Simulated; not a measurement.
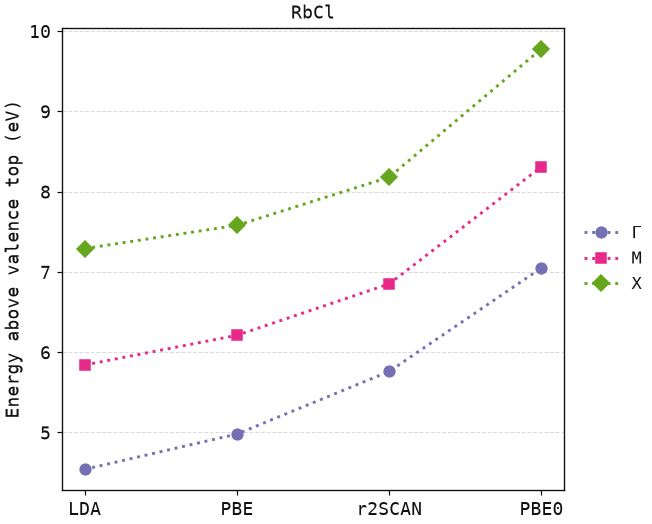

Lowest conduction level at each named k point, counted from the valence-band top at M, by several methods on one cell of CsCl-type RbCl, space group Pm-3m, 2 atoms in the cell, relaxed with r2SCAN; cubic a = 3.932 Å. All runs are without spin-orbit coupling and carry no moments.

```
method  program  Γ (eV)  M (eV)  X (eV)
   LDA  unnamed    4.54    5.84    7.29
   PBE  unnamed    4.98    6.21    7.58
r2SCAN  unnamed    5.76    6.85    8.18
  PBE0  unnamed    7.05    8.31    9.78
```

**One method is left out: G0W0@PBE. Predict its row. It was run as: PBE, built-in PAW set, 4×4×4 k mesh, 420 eV cutoff, fixed occupations, G0W0 with empty bands 181, screening cutoff 120 eV and frequency treatment contour deformation.**

It starts from PBE, whose row gives 4.98 eV at Γ. G0W0@PBE gives 7.46 eV at Γ, 8.84 eV at M and 10.42 eV at X, which is +2.48 eV from PBE at Γ.

**Does G0W0@PBE shift these levels rigidly from PBE?**

The shifts are +2.48 eV at Γ, +2.63 eV at M and +2.84 eV at X: a spread of 0.36 eV on a mean of 2.65 eV, so one shift describes them only roughly.

**How do the methods rank at Γ?**

From low to high: LDA 4.54, PBE 4.98, r2SCAN 5.76, PBE0 7.05, G0W0@PBE 7.46 eV.

Settings. LDA: built-in PAW set, 6×6×6 k mesh, 420 eV cutoff, fixed occupations. PBE: built-in PAW set, 6×6×6 k mesh, 420 eV cutoff, Fermi-Dirac smearing of 0.02 eV. r2SCAN: built-in PAW set, 6×6×6 k mesh, 500 eV cutoff, fixed occupations. PBE0: built-in PAW set, 4×4×4 k mesh, 420 eV cutoff, fixed occupations.

These are five of the 8 methods that were run on this cell. The usual form of RbCl is rocksalt. LDA, r2SCAN and PBE0: the PAW data sets were made with another functional. LDA, GGA and most meta-GGA functionals understate gaps. The GW values are at finite bands, cutoffs and mesh, short of the basis limit.

Time and hardware: 5 timed runs behind this (inputs of 2 atoms) needed 0.91 to 23 s of wall time each (median 2.7 s), on 2 threads (processor not recorded). For example: LDA single point, 0.91 s; PBE band structure, 1.6 s; r2SCAN single point, 2.7 s; PBE0 single point, 21 s. This isn't a like-for-like benchmark. The program was a development build.
